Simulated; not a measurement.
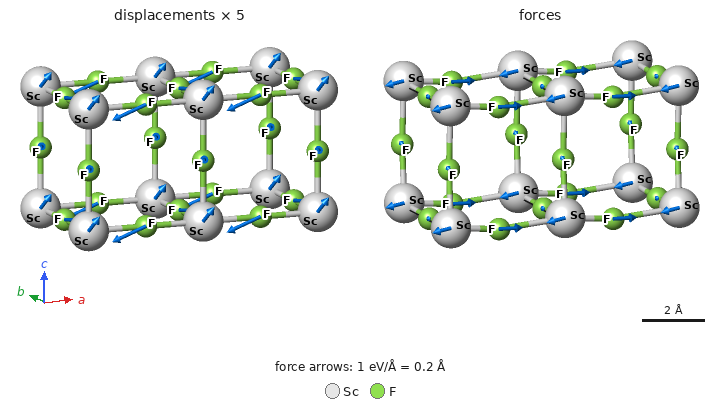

Left: crystalline ScF₃ (built on the ReO3 type), with blue arrows for the displacements applied to it (without the part that the change of the cell carries along). Right: the displaced structure with the computed forces. Besides, the cell is strained by +2.2 % roughly along [2 3 2], −0.1 % roughly along [3 0 −2], −2.0 % along [1 −2 2] (volume 0.0 %). A ball-and-stick model of the cell of the calculation, repeated 2 × 1 × 1 with one cell outlined, seen slightly off an axis.

The calculation used DFT PBE, scalar-relativistic, plane waves, PAW. Settings: plane-wave cutoff 420 eV; k-point mesh 8 × 8 × 8; occupations gaussian; smearing width 0.05 eV; no spin polarisation.

Question: Describe the distortion and the response.

Answer: Atoms are displaced by up to 0.25 Å (root mean square over those that move 0.16 Å) relative to the cell: Sc 0.14 Å along [1 −2 3]. No relaxation follows. Some distances before and after: F–Sc 2.032 → 1.766 to 2.329 Å. The space group (tolerance 0.01 Å) goes from Pm-3m (No. 221) to P1 (No. 1). It costs 150 meV per atom. The pressure goes from 0.0 to 6.0 GPa. The principal stresses (compression positive) are 13.1 GPa roughly along a, 2.9 GPa roughly along [0 1 −3], 2.0 GPa along [0 3 1]. The largest force is 4.3 eV/Å, on an F atom. The forces mostly point back along the displacements (cosine −0.75). The gap on the k-mesh: 6.14 eV before, 6.49 eV after.

Time and hardware: of two timed runs behind this (PBE single point; inputs of 4 atoms), the shorter needed 0.64 s of wall time and the longer 6 s, on 4 threads of Arm Neoverse V2. Launch command: `dft run input.yaml --threads 4 --pin off --max-ram 7168MiB --backend cpu --events-out ev --progress --plain --runs-dir out`. The hosts were shared with other jobs. The program was a development build.
